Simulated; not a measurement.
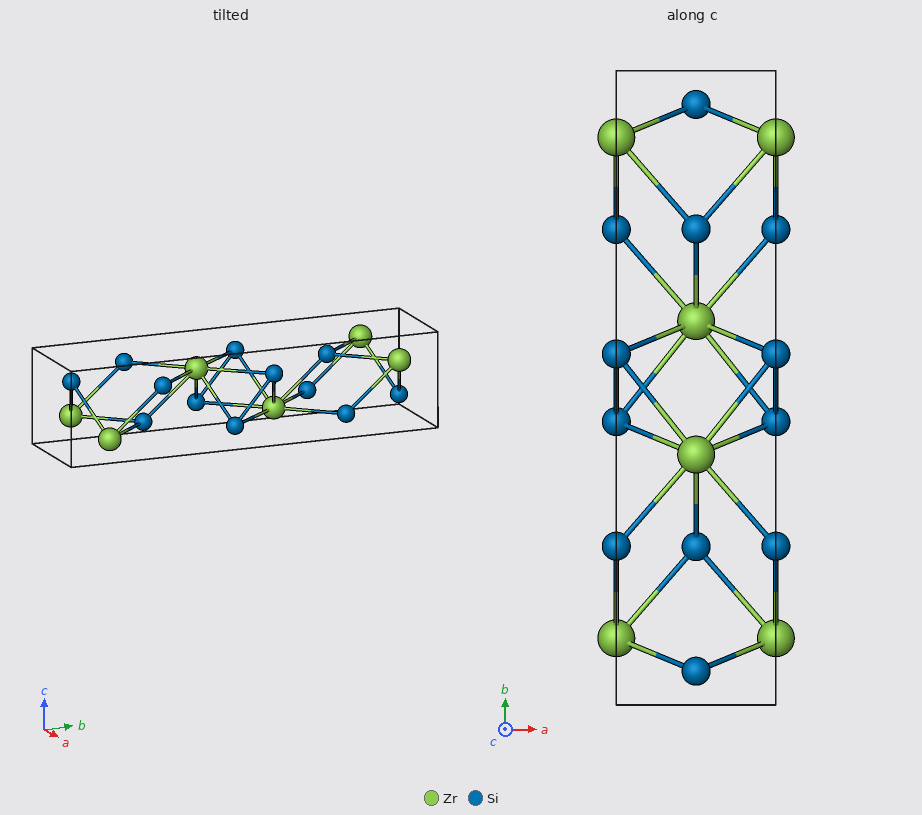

A ball-and-stick picture of a crystal structure, seen slightly off an axis and along the c axis. The wireframe shows the conventional unit cell.

Cell parameters: a = 3.706 Å, b = 14.735 Å, c = 3.672 Å, α = 90.00°, β = 90.00°, γ = 90.00°.

Question: Determine the stoichiometry.

Answer: ZrSi2. The cell holds 4 Zr, 8 Si, counting shared atoms by their share.

Question: Lattice type?

Answer: Base-centred orthorhombic.

Question: State the space group and its number.

Answer: Cmcm (No. 63), with Zr on 4c, Si on 4c and Si on 4c.

The structure was taken from a structure as deposited in the Crystallography Open Database. Earlier steps of the study may have refined or changed the cell and positions. It went into a calculation with the program.

Run time: the run behind this (6 atoms in its input) needed 84 s (wall time) on one thread of Arm Neoverse V1, with a peak memory of 0.75 GiB. The host was shared with other jobs. The program was a development build.
